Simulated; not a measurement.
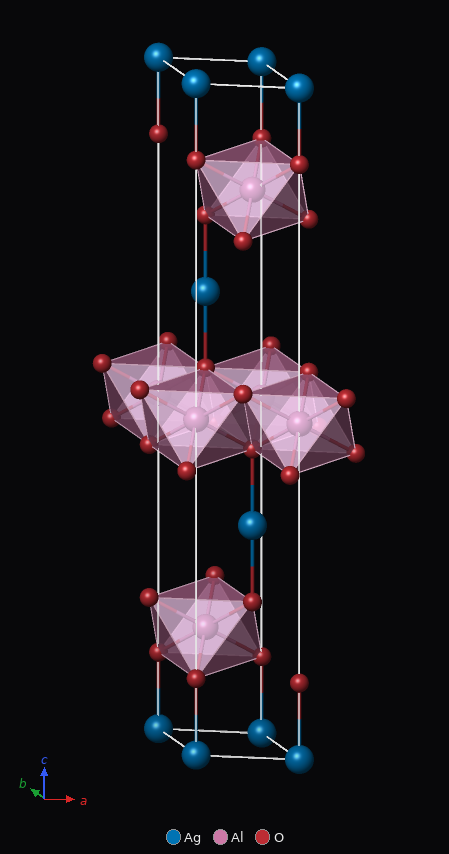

Shown here is a polyhedral view of the crystal, taken slightly off an axis. The frame is the conventional unit cell; atoms at its boundary are shown with their periodic copies. Some atoms of the next cells are drawn as well.

AlAgO₂, delafossite (3R) type, space group R-3m (No. 166), a = 2.782 Å, b = 2.782 Å, c = 18.554 Å, α = 90.00°, β = 90.00°, γ = 120.00°. Starting structure: a structure type filled with these elements by a generator (whether the compound takes this form wasn't checked). The cell was then strained or its atoms displaced on purpose. The program was used for an electronic-structure calculation on it.

This one geometry was computed with an electronic-structure code (DFT, plane waves, PAW) at three levels of theory: HSE06, PBE and r2SCAN. It was relaxed with r2SCAN and then strained.

Which level gives the highest pressure at this volume, and what does that say about its equilibrium volume?

Answer. Highest: PBE (16.5 GPa), which points to the largest equilibrium volume. Lowest, with the smallest volume: HSE06 (10.7 GPa) and r2SCAN (10.5 GPa). Levels within 0.5 GPa of each other can't be told apart.

How does the band gap change with the level of theory?

Answer. PBE: a gap of 1.41 eV, indirect; r2SCAN: a gap of 1.77 eV, indirect; HSE06: a gap of 2.72 eV, indirect.

Collect the results in a table.

Answer.
| level | cutoff (eV) | k-mesh of the run's cell | gap (eV) | pressure (GPa) |
| --- | --- | --- | --- | --- |
| HSE06 | 420 | 8×8×8 | 2.72 | 10.7 |
| PBE | 420 | 10×10×10 | 1.41 | 16.5 |
| r2SCAN | 500 | 10×10×10 | 1.77 | 10.5 |

Gaps are taken on the k-mesh, the band path or extra points of each run.

Wall-clock times with 4 atoms in the input: PBE single point, 4.2 s; r2SCAN single point, 9 s; HSE06 single point, 4.6 min. They ran on 4 threads of Arm Neoverse N1. Launch command: `dft run input.yaml --threads 4 --pin off --max-ram 3686MiB --backend cpu --events-out ev --progress --plain --runs-dir out`. The times give a sense of scale, and aren't a controlled comparison. The hosts were shared, so the times are rough. The program was a development build.
